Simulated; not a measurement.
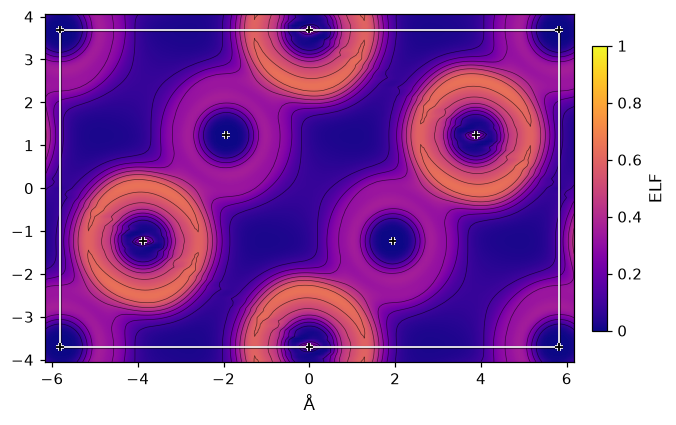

The electron localisation function on a plane through atoms (crosses mark nuclei in the plane).

Method: DFT, PBE, plane waves, PAW.

Candidates:
A. BaS, a = 4.98 Å, b = 4.98 Å, c = 7.14 Å, α = 90.00°, β = 90.00°, γ = 90.00°. Space group I-4m2; started from the zincblende prototype, which need not be the ambient phase; changed on purpose from its base cell (uniaxial x strain +1.5%).
B. ZnSe, a = 3.80 Å, b = 6.93 Å, c = 6.57 Å, α = 90.00°, β = 90.00°, γ = 90.00°. Space group Cmc2₁; started from the wurtzite prototype, which need not be the ambient phase; changed on purpose from its base cell (uniaxial x strain -5.0%); computed pressure about 6 GPa in this cell.
C. SnTe, a = 4.27 Å, b = 4.27 Å, c = 11.64 Å, α = 90.00°, β = 90.00°, γ = 120.00°. Space group R-3m; started from the rocksalt prototype, which need not be the ambient phase; changed on purpose from its base cell (epitaxial 111 strain -5.3%); computed pressure about 3 GPa in this cell.

Question: Which candidate gave the map?

Answer: Candidate C: SnTe on the (110) plane of the conventional cell, which holds Sn and Te. Sn–Te (3.14 Å): the ELF peaks at about 0.65 in the valence shell of Te, 1.3 Å from its nucleus, and drops to about 0.30 between the two atoms.

Cost: 3 timed runs behind this (PBE single point; inputs of 2 to 4 atoms) took 1.8 to 18 s of wall time each, on 2 to 4 threads of Intel Xeon Platinum 8259CL (Skylake/Cascade Lake) or Intel Xeon Platinum 8488C (Sapphire Rapids). The hosts were shared with other jobs. The program was a development build.
